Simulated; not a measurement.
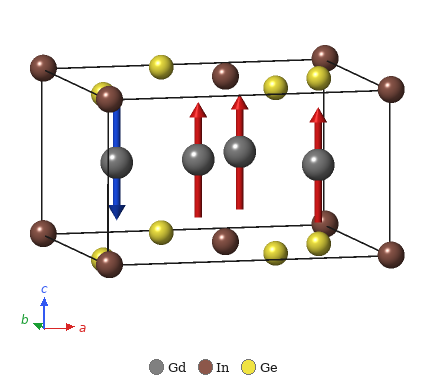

The image is a spheres-only drawing of a crystal, viewed slightly off an axis. The edges of the simulation cell are marked. Arrows are the site magnetic moments above 0.25 μB; longer means larger, and red and blue are up and down (without spin-orbit coupling the axis itself is arbitrary).

This is the lowest state found for Gd2InGe2. Electronic-structure method: DFT, PAW plane waves, r2SCAN. Parameters: a kinetic-energy cutoff of 500 eV, the zone sampled with 3×3×4 points, Fermi-Dirac smearing of 0.014 eV, collinear spins.

**Characterise the magnetic order.**

Ferrimagnetic (within this cell). Site moments: 3 Gd +7.1 μB and 1 Gd −7.1 μB. The net spin moment of the whole cell is 14.5 μB, including what lies between the atoms and on sites without an arrow.

Note that this is a known structure type with the cell strained and the atoms shaken on purpose, and that it hasn't been relaxed. It was run through an electronic-structure code as a DFT input.

At this level of theory the cell isn't at rest (compressed, at 10 GPa and force components up to 8.1 eV/Å), so its distances can differ from those at equilibrium, the more so the softer the solid, and its magnetic state may change on relaxation.

Timing: the run behind this (10 atoms in its input) needed 2.5 min on 2 threads of Arm Neoverse V2, with a peak memory of 1.4 GiB. The command was `dft run input.yaml --threads 2 --pin off --max-ram 5120MiB --backend cpu --events-out ev --progress --plain --runs-dir out`. The host was shared, and the program was a development build.
